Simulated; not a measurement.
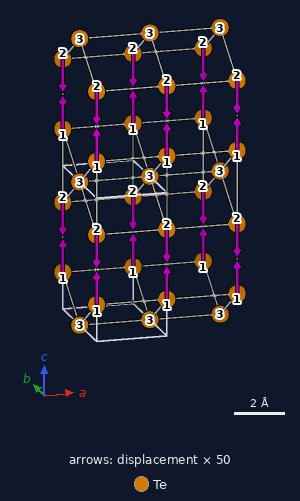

This is a relaxation of solid Te (a generated structure, set up in Pmmm) (coarse preliminary run). The starting structure is drawn; purple arrows show the displacements (the part carried along by the change of the cell is left out), magnified 50 times.

The picture is a ball-and-stick view of the cell of the calculation, repeated 2 × 1 × 2 with one cell outlined, seen slightly off an axis.

Theory: DFT PBE, scalar-relativistic, plane waves, PAW. Set-up: plane-wave cutoff 420 eV; k-point mesh 6 × 4 × 4; occupations gaussian; smearing width 0.1 eV; no spin polarisation; cell and atoms relaxed; force threshold 0.04 eV/Å; at most 70 steps.

> What did the optimiser do to the structure, and how much energy did it gain?

Over 5 accepted moves (6 points after the start) the energy falls by 503 meV per atom. The largest force component goes from 1 to 0.029 eV/Å. The pressure goes from 20.97 to 0.14 GPa. The SCF was repeated once at an unchanged geometry on a basis and grid sized afresh for the cell, which shifted the energy by 3.7 meV per atom at most. The largest moves relative to the cell, 0.029 Å, are those of Te1 and Te2. Te2 goes along −c. The volume changes by +31.7 %, with a 2.926 → 3.314 Å (+13.2 %), b 4.921 → 5.479 Å (+11.3 %), c 5.967 → 6.235 Å (+4.5 %). Near-neighbour distances that change, for instance: Te1–Te1 2.926 → 3.314 Å, Te1–Te3 2.896 → 3.185 Å, Te1–Te2 3.054 → 3.248 Å, Te1–Te2 (another image) 2.914 → 2.986 Å. Among the angles between lasting bonds that change: Te3–Te1–Te3 116.4° → 118.7°, Te1–Te3–Te2 63.6° → 61.3°. The space group stays Pmmm (No. 47).

Time and hardware: the PBE cell relaxation behind this (3 atoms in its input) took 38 s of wall time on one thread of Arm Neoverse V1, with a peak memory of 0.39 GiB. Command: `dft run input.yaml --threads 1 --pin off --max-ram 2560MiB --backend cpu --events-out ev --progress --plain --runs-dir out`. The host was shared with other jobs. The program was a development build.
